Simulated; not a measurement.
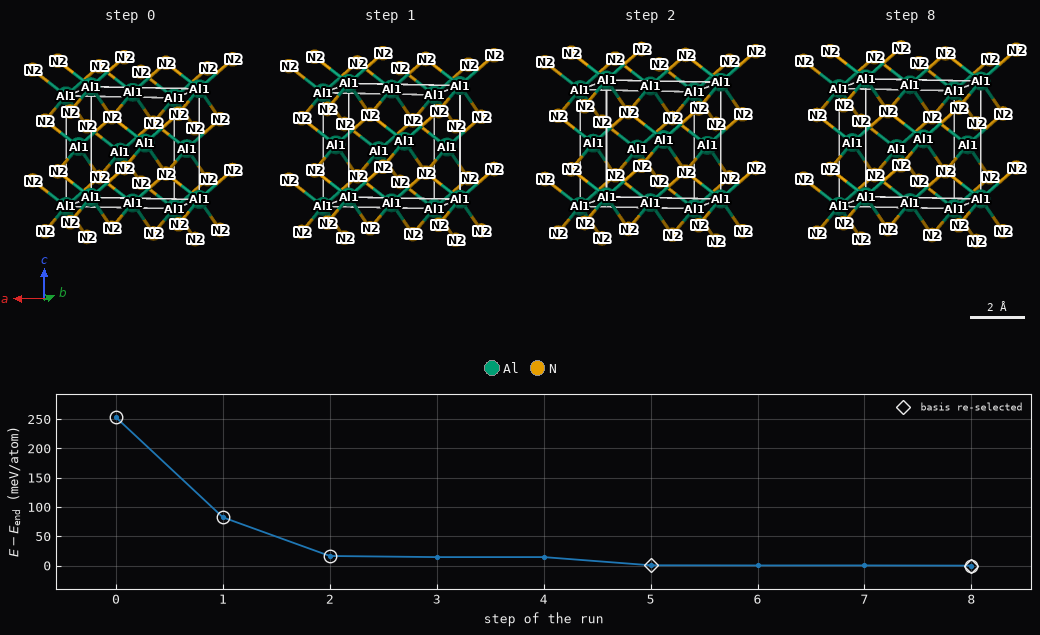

Frames of a relaxation of a crystal of AlN (built on the zincblende type), marked on the history of the run. A ball-and-stick model of the conventional cell (4 times the calculation's cell), seen from a free direction. Lengths and directions refer to the drawn axes.

Method: DFT, PBE, plane waves, PAW.

Input
```yaml
crystal:
  lattice:
    - [0.0, 2.0684150744, 2.0684150744]
    - [2.0684150744, 0.0, 2.0684150744]
    - [2.0684150744, 2.0684150744, 0.0]
  atoms:
    - { symbol: Al, position: [0.0, 0.0, 0.0] }
    - { symbol: "N", position: [0.25, 0.25, 0.25] }
kpoints:
  mp_grid: { grid: [10, 10, 10] }
hamiltonian:
  xc: pbe
scf:
  occupations: { method: fermi_dirac, width: 0.02 }
relax:
  f_tol: 0.005
  cell: {}
```

Launched with:
```bash
dft run input.yaml --threads 8 --pin off --max-ram 12902MiB --backend cpu --events-out ev --progress --plain --runs-dir out
```

**Describe the path.**

Over 6 accepted moves (8 points after the start) the energy falls by 253 meV per atom. All forces vanish by symmetry, so only the cell relaxes. The pressure goes from 51.76 to 0.02 GPa. At 2 points the geometry stayed and the basis and grid were re-selected for the new cell (energy shift of 14.0 meV per atom at most each time). No atom moves by more than 0.005 Å relative to the cell. The volume changes by +20.6 %, with a = b = c 4.137 → 4.403 Å (+6.4 %). Some distances before and after: Al1–N2 1.791 → 1.907 Å. The space group stays F-43m (No. 216). Cost: 1.4 s on 8 threads of Intel(R) Xeon(R) 6975P-C (Granite Rapids) (shared host), peak memory 0.34 GiB. Energy changes below include the shifts from bases selected anew. From step 0 to 1: volume +8.4 %, energy −171 meV per atom. From step 1 to 2: volume +8.3 %, energy −66.0 meV per atom. From step 2 to 8: volume +2.8 %, energy −16.4 meV per atom.
